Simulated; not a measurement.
ZnO

```cif
data_structure
_symmetry_space_group_name_H-M 'P 1'
_symmetry_Int_Tables_number 1
_cell_length_a 2.6374
_cell_length_b 2.6374
_cell_length_c 2.6374
_cell_angle_alpha 90.000
_cell_angle_beta 90.000
_cell_angle_gamma 90.000
_cell_volume 18.34
loop_
_atom_site_label
_atom_site_type_symbol
_atom_site_fract_x
_atom_site_fract_y
_atom_site_fract_z
_atom_site_occupancy
Zn1 Zn 0.00000 0.00000 0.00000 1
O1 O 0.50000 0.50000 0.50000 1
```

Space group Pm-3m; a cell that goes back to a database of computed crystals (as listed there, or changed since), not necessarily the ambient phase; started from the CsCl-221 prototype, which need not be the ambient phase.

All numbers below come from an electronic-structure code, DFT, r2SCAN+rVV10, plane waves, PAW.

What will maps of the valence pseudo-density and electron localisation function show?

Answer. Zn–O (2.28 Å): ρ at the midpoint is about 0.31 e/Å³; the ELF peaks at about 0.80 in the valence shell of O, 0.6 Å from its nucleus, and drops to about 0.10 between the two atoms; no localised pair shows between them.

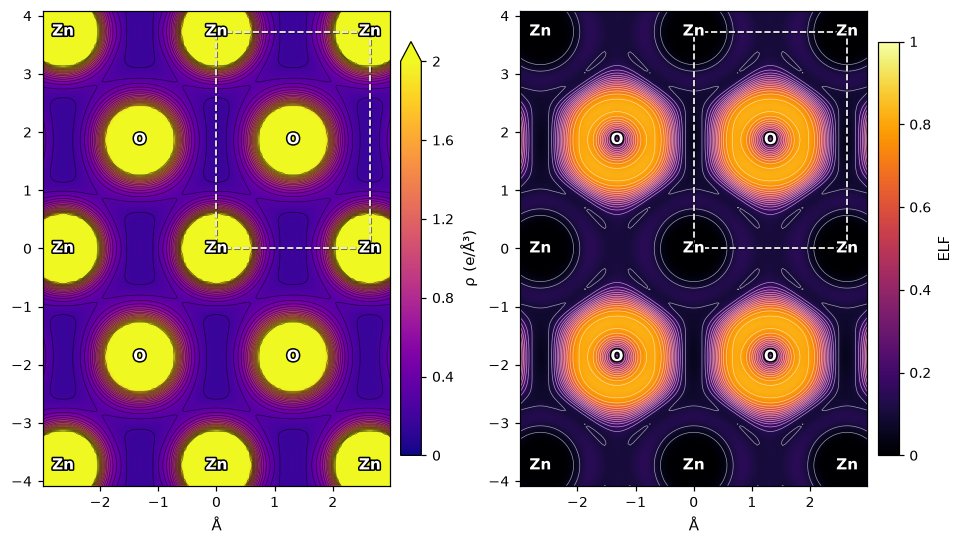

Computed valence pseudo-density and electron localisation function on the (110) plane of the conventional cell, in this order. 

The r2SCAN+rVV10 single point behind this (2 atoms in its input) took 1.4 s on 2 threads of Intel Xeon 6975P-C (Granite Rapids), with a peak memory of 0.4 GiB. The command was `dft run input.yaml --threads 2 --pin off --max-ram 2211MiB --backend cpu --events-out ev --progress --plain --runs-dir out`. The host was shared, and the program was a development build.
